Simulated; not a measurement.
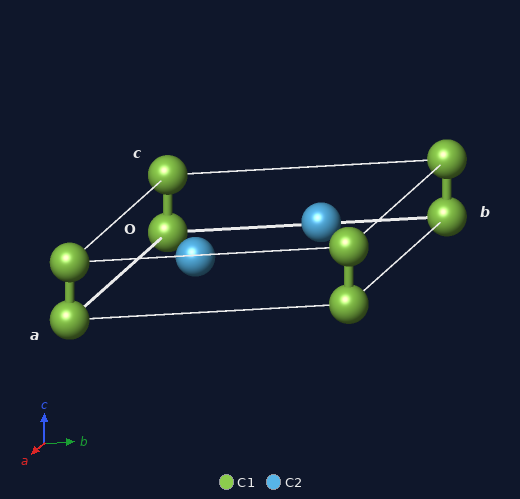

One unit cell; atoms that symmetry makes equivalent share a colour (atoms on faces, edges and corners are repeated). Crystal: C, coordinates from a relaxation with DFT, r2SCAN, plane waves (500 eV) with PAW, scalar-relativistic; the starting structure was generated, so it need not be a known form of this composition. Geometry calculated from the standardised cell; symmetry tolerance 0.002 Å.

a = 5.948 Å, b = 5.948 Å, c = 1.276 Å, α = 90.00°, β = 90.00°, γ = 120.00°; space group P6/mmm, No. 191.

One atom of each site: C1 (0, 0, 0); C2 (1/3, 2/3, 1/2).

Q: Give the multiplicity, Wyckoff letter and site symmetry of each site.

A:
```csv
site,Wyckoff,symmetry
C1,1a,6/mmm
C2,2d,-6m2
```

Q: How many free positional parameters does the structure have?

A: 0: C1 0, C2 0.

Timing: the r2SCAN relaxation behind this (3 atoms in its input) took 3.6 min (wall time) on one thread of Intel Xeon Platinum 8259CL (Skylake/Cascade Lake). The host was shared with other jobs. The program was a development build.
